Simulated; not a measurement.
**Geometry relaxation of PaAs₂ (part 3 of 3)**

PaAs₂ (6 atoms in the cell); DFT PBE+U, scalar-relativistic, plane waves, PAW, Ueff = 2 eV on Pa f, spin-polarised; cutoff 420 eV, 6×6×4 k-mesh, Gaussian smearing of 0.05 eV, collinear spins. It belongs to a series of runs on one base structure; here: volume × 1.020.

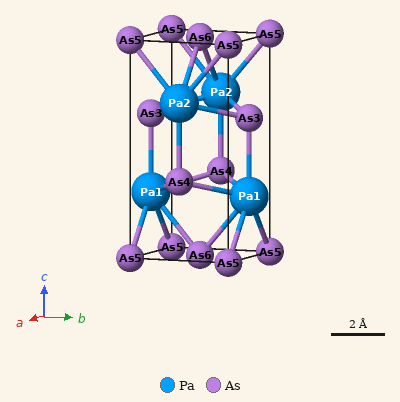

Fig. 1: The geometry at step 4 of the log (ball-and-stick view of the cell of the calculation, seen slightly off an axis; atoms are numbered from 1 in the order of the input).

### Trajectory as extended XYZ, continued
```
6
Lattice="4.0355 0.0000 0.0000 0.0000 4.0355 0.0000 0.0000 0.0000 8.3075" Properties=species:S:1:pos:R:3:forces:R:3 step=3 energy=-46722.87222 pressure_GPa=-2.05
Pa    2.0178    0.0000    2.3185    0.0000   0.0000  -0.0026
Pa    0.0000    2.0178    5.9890    0.0000   0.0000   0.0026
As    2.0178    0.0000    5.3068    0.0000   0.0000   0.0020
As    0.0000    2.0178    3.0007    0.0000   0.0000  -0.0020
As    0.0000    0.0000    0.0000    0.0000   0.0000   0.0000
As    2.0178    2.0178    0.0000    0.0000   0.0000   0.0000
6
Lattice="4.0355 0.0000 0.0000 0.0000 4.0355 0.0000 0.0000 0.0000 8.3075" Properties=species:S:1:pos:R:3:forces:R:3 step=4 energy=-46722.87221 pressure_GPa=-2.05
Pa    2.0178    0.0000    2.3185    0.0000   0.0000  -0.0027
Pa    0.0000    2.0178    5.9890    0.0000   0.0000   0.0027
As    2.0178    0.0000    5.3068    0.0000   0.0000   0.0020
As    0.0000    2.0178    3.0007    0.0000   0.0000  -0.0020
As    0.0000    0.0000    0.0000    0.0000   0.0000   0.0000
As    2.0178    2.0178    0.0000    0.0000   0.0000   0.0000
```

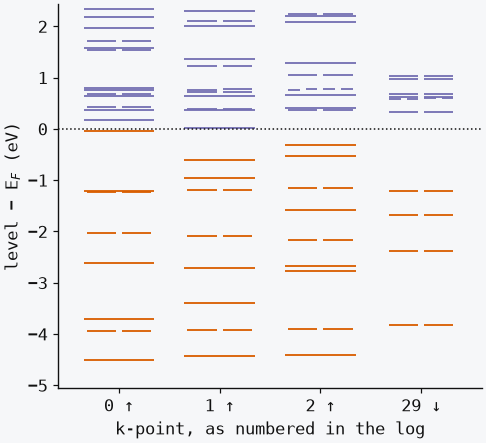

Fig. 2: Kohn–Sham levels near the Fermi level (dotted) at the few k-points that the log prints; levels within 0.02 eV of each other stand side by side. The system is metallic on the full mesh.

The run was set up as follows.

### Input file
```yaml
crystal:
  lattice:
    - [4.0390554124, 0.0, 0.0]
    - [0.0, 4.0390554124, 0.0]
    - [0.0, 0.0, 8.292881517]
  atoms:
    - { symbol: Pa, position: [0.5, 0.0, 0.2795358977], spin: 0.05 }
    - { symbol: Pa, position: [0.0, 0.5, 0.7204641023], spin: 0.05 }
    - { symbol: As, position: [0.5, 0.0, 0.6391420862] }
    - { symbol: As, position: [0.0, 0.5, 0.3608579138] }
    - { symbol: As, position: [0.0, 0.0, 0.0] }
    - { symbol: As, position: [0.5, 0.5, 0.0] }
basis:
  ecutwfc: 420
  ecutrho_ratio: 4
kpoints:
  mp_grid: { grid: [6, 6, 4] }
hamiltonian:
  xc: pbe
  hubbard:
    sites:
      - { species: Pa, l: f, u_eff: 2.0, starting_ns: start.occupation_matrices }
    ns_hold: { iters: 6 }
scf:
  occupations: { method: gaussian, width: 0.05 }
  lower_state_search: "off"
output:
  forces: true
  stress: true
  eigenvalues: true
  populations: true
magnetization:
  spin_polarized: true
relax:
  f_tol: 0.01
  max_steps: 40
  cell: { stress_tol: 0.1, fix: [volume] }
```

Launch command:
```bash
dft run input.yaml --threads 4 --pin off --max-ram 8192MiB --backend cpu --events-out ev --progress --plain --runs-dir out
```

### Key numbers

```tsv
quantity	value
outcome	converged
space group (tolerance 0.01 Å)	P4/nmm (129)
electrons treated	86
free energy	−46722.8722 eV
Fermi energy	14.441 eV
gap on the k-point mesh	none (metallic)
net moment of the cell	0.00 μB
integrated absolute moment	0.00 μB
pressure	−2.05 GPa
final volume	135.29 Å³
largest force (length of the vector) at the end	0.003 eV/Å
final cell	a = 4.036 Å, b = 4.036 Å, c = 8.307 Å, α = 90.00°, β = 90.00°, γ = 90.00°
hardware	4 threads of Intel Xeon (Granite Rapids), 96 GiB of memory available, shared host
wall time	34 s (CPU time 2.2 min)
peak memory	0.93 GiB
```

The program warns: starting moments were lost or changed. Spin–orbit coupling is left out, which matters for Pa.
